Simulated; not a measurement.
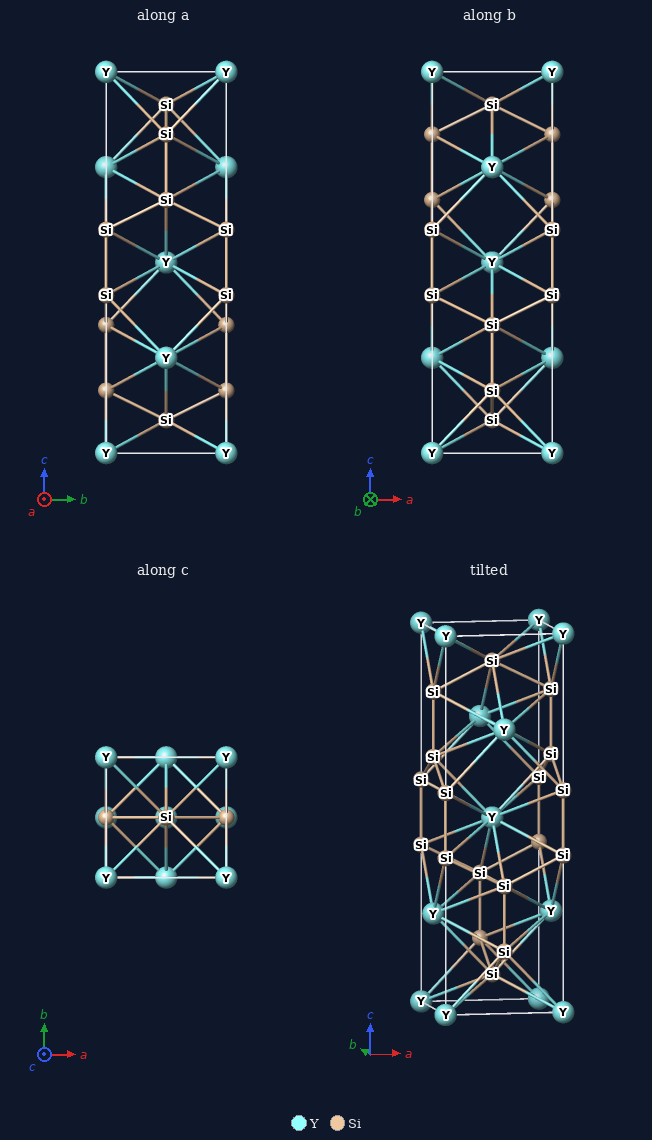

Ball-and-stick drawing of the structure, looking along the a axis, along the b axis, along the c axis and slightly off an axis. The wireframe shows the conventional unit cell.

Lattice parameters: a = 4.230 Å, b = 4.230 Å, c = 13.417 Å, α = 90.00°, β = 90.00°, γ = 90.00°.

Question: Put the structure into a table of Wyckoff sites, with free fractional coordinates to two decimals.

Answer: Space group I4_1/amd:1 (No. 141).
| atom | site | x | y | z |
| --- | --- | --- | --- | --- |
| Y | 4a | 0.00 | 0.00 | 0.00 |
| Si | 8e | 0.00 | 0.00 | 0.41 |

About the cell: it is a generated cell, made by putting these elements into a known structure type (the compound may or may not exist in this form), and it is unrelaxed. An electronic-structure calculation with the program was run on it.

The run behind this (6 atoms in its input) took 2.3 min on one thread (processor not recorded). The program was a development build.
